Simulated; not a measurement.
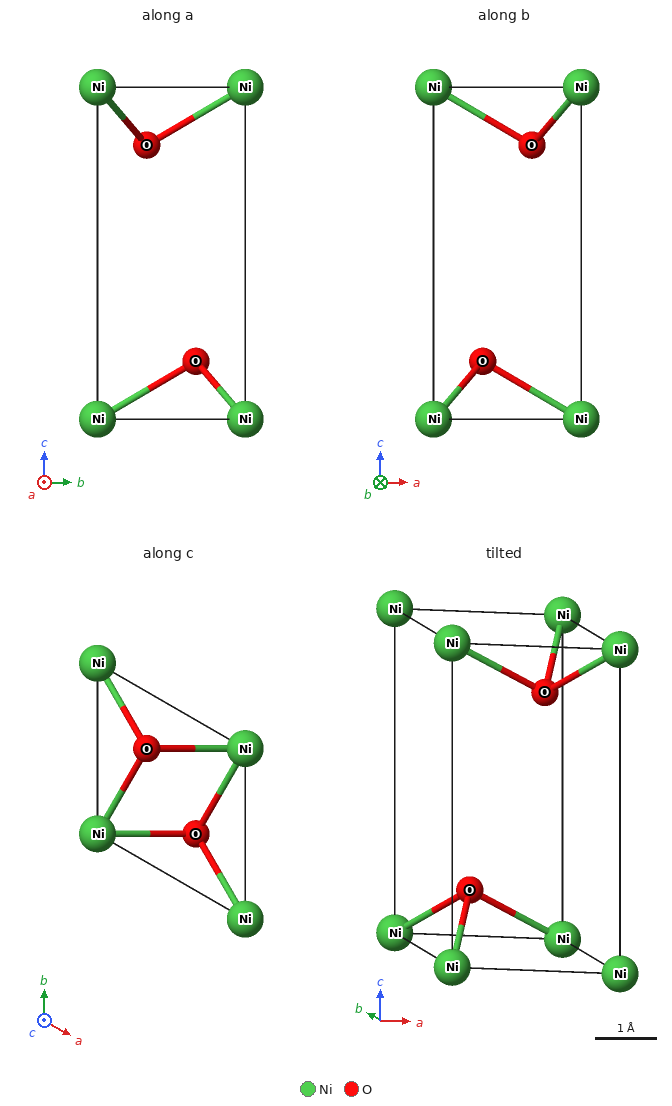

The crystal in a ball-and-stick representation, seen along the a axis, along the b axis, along the c axis and slightly off an axis. The parallelepiped is the conventional unit cell.

Lattice parameters: a = 2.8154 Å, b = 2.8154 Å, c = 5.4793 Å, α = 90.000°, β = 90.000°, γ = 120.000°.

> Give the structure in the form of a CIF in P1 with every atom of the cell, with free fractional coordinates to two decimals.

```cif
data_structure
_symmetry_space_group_name_H-M 'P 1'
_symmetry_Int_Tables_number 1
_cell_length_a 2.8154
_cell_length_b 2.8154
_cell_length_c 5.4793
_cell_angle_alpha 90.000
_cell_angle_beta 90.000
_cell_angle_gamma 120.000
_cell_volume 37.61
loop_
_atom_site_label
_atom_site_type_symbol
_atom_site_fract_x
_atom_site_fract_y
_atom_site_fract_z
_atom_site_occupancy
Ni1 Ni 0.00 0.00 0.00 1
O1 O 0.3333 0.6667 0.17 1
O2 O 0.6667 0.3333 0.83 1
```

Starting structure: a structure type filled with these elements by a generator (whether the compound takes this form wasn't checked). Earlier steps of the study, as a rule a relaxation of our own, may have changed the cell and positions, so they can lie some per cent off the listed ones. It went into a calculation with the program.

The run behind this (3 atoms in its input, 2 SCF iterations) took 23 s (wall time) on 2 threads of Arm Neoverse V2, with a peak memory of 0.52 GiB. The command was `dft run input.yaml --threads 2 --pin off --max-ram 2662MiB --backend cpu --events-out ev --progress --plain --runs-dir out`. The host was shared, and the program was a development build.
